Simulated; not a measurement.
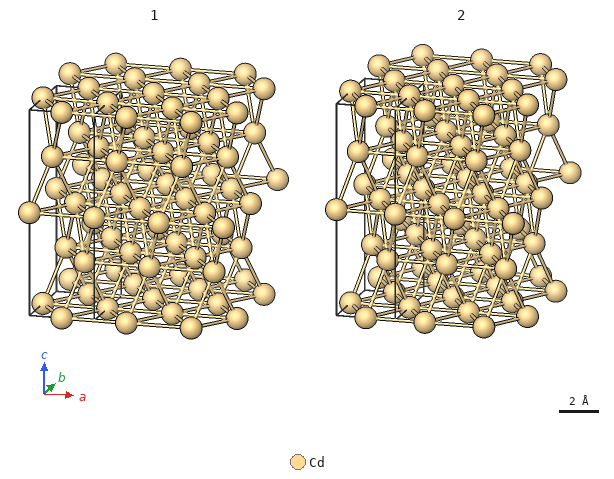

Two geometries of a crystal of Cd (a generated structure, set up in Fddd), drawn at one scale. One is the start of a relaxation, the other its converged end. A ball-and-stick model of the conventional cell (4 times the calculation's cell), repeated 3 × 2 × 1 with one cell outlined, seen slightly off an axis. Lengths and directions refer to the drawn axes.

These are results of an electronic-structure code, DFT PBE, scalar-relativistic, plane waves, PAW, not measurements. Settings: plane-wave cutoff 420 eV; k-point mesh 20 × 20 × 20; occupations gaussian; smearing width 0.1 eV; no spin polarisation; cell and atoms relaxed; force threshold 0.01 eV/Å; at most 80 steps.

Which geometry has the lower energy?

Answer. Structure 2 is the relaxed one. No atom moves by more than 0.005 Å relative to the cell. The drawn cell changes as follows: a 3.488 → 3.179 Å (−8.9 %), b 4.934 → 5.184 Å (+5.1 %), c 11.027 → 11.351 Å (+2.9 %); the volume changes by −1.4 %. Some distances before and after: Cd–Cd 3.488 → 3.179 Å, Cd–Cd 3.144 → 3.219 Å, Cd–Cd 3.021 → 3.041 Å. The space group stays Fddd (No. 70). After 8 accepted moves (9 points after the start) the energy has fallen by 29.0 meV per cell of the calculation. All forces vanish by symmetry, so only the cell relaxes. Pressure: 0.29 GPa at the start and −0.02 GPa at the end. At 1 point the geometry stayed and the basis and grid were re-selected for the new cell (energy shift of 0.3 meV per cell of the calculation at most each time). The run took 8.5 min on 1 thread of Arm Neoverse V2, with other jobs on the host, peak memory 1.2 GiB.
